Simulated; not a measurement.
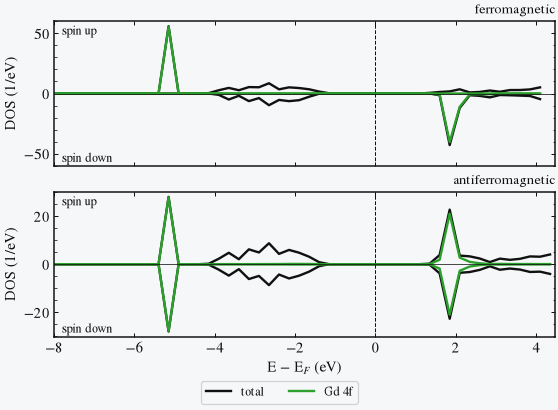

Spin-resolved densities of states of RbGdS₂, space group R-3m (No. 166), 8 atoms in the cell, a structure borrowed from another compound, in two magnetic states on the same cell (spin down negative; each from its own Fermi level). Method: DFT with r2SCAN, PAW plane waves, spin-polarised, 3×6×3 k mesh, 500 eV cutoff.

How does the magnetic order change the electronic structure?

Ferromagnetic: net moment 14.0 μB, local moments 14.3 μB in all, gap 2.18 eV; antiferromagnetic: net moment 0.0 μB, local moments 14.3 μB in all, gap 2.52 eV.

Which of these states is lowest in energy?

The two lowest lie within 1 meV an atom, the antiferromagnetic one lower, which is too close to call at this level.

The structure was built from a prototype or by substitution, so it need not be a known phase. The atoms aren't at rest in this cell (largest force 0.5 eV/Å), so the relaxed material can differ. Spin-orbit coupling is left out, which matters for Gd.

Cost: of two timed runs behind this (inputs of 8 atoms), the shorter took 2.1 min of wall time and the longer 2.8 min, on one thread (processor not recorded). The program was a development build.
